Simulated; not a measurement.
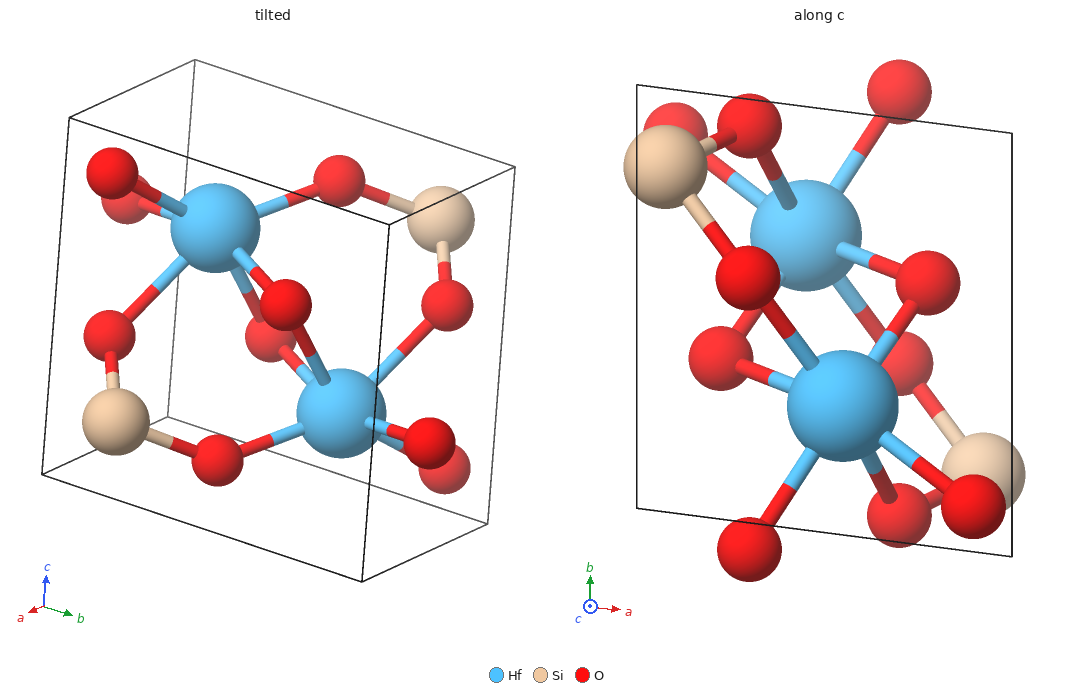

A ball-and-stick rendering, viewed slightly off an axis and along the c axis. The parallelepiped is the conventional unit cell.

HfSiO4, space group P-1 (No. 2), a = 4.653 Å, b = 5.254 Å, c = 5.384 Å, α = 103.12°, β = 100.85°, γ = 94.59°. The model was built from a structure type filled with these elements by a generator (whether the compound takes this form wasn't checked). Earlier steps of the study may have refined or changed the cell and positions. It went into a calculation with the program.

This one geometry was computed with an electronic-structure code (DFT, plane waves, PAW) at five levels of theory: PBE, PBE with spin-orbit coupling, PBE0, r2SCAN and HSE06. It was relaxed beforehand with r2SCAN.

Q: Which level gives the highest pressure at this volume, and what does that say about its equilibrium volume?

A: Highest: PBE (6.6 GPa) and PBE with spin-orbit coupling (6.4 GPa), which points to the largest equilibrium volume. Lowest, with the smallest volume: PBE0 (-0.4 GPa), r2SCAN (0.0 GPa) and HSE06 (-0.4 GPa). Levels within 0.5 GPa of each other can't be told apart.

Q: How does the band gap change with the level of theory?

A: PBE with spin-orbit coupling: a gap of 4.64 eV, indirect; PBE: a gap of 4.67 eV, indirect; r2SCAN: a gap of 5.19 eV, indirect; HSE06: a gap of 6.38 eV, indirect; PBE0: a gap of 7.15 eV, indirect.

Q: Collect the results in a table.

A:
| level | cutoff (eV) | k-mesh of the run's cell | gap (eV) | pressure (GPa) |
| --- | --- | --- | --- | --- |
| PBE | 420 | 6×6×6 | 4.67 | 6.6 |
| PBE with spin-orbit coupling | 420 | 6×6×6 | 4.64 | 6.4 |
| PBE0 | 420 | 4×4×4 | 7.15 | -0.4 |
| r2SCAN | 500 | 6×6×6 | 5.19 | 0.0 |
| HSE06 | 420 | 4×4×4 | 6.38 | -0.4 |

Gaps are taken on the k-mesh, the band path or extra points of each run.

Timing: 5 timed runs behind this (inputs of 12 atoms) took 21 s to 1.8 min of wall time each (median 25 s), on one NVIDIA H100 GPU, with 2 threads of AMD EPYC 7R13 (Zen 3). For example: PBE band structure, 21 s; r2SCAN single point, 25 s; PBE0 single point, 89 s; HSE06 single point, 1.8 min. The times give a sense of scale, and aren't a controlled comparison. The hosts were shared, so the times are rough. The program was a development build.
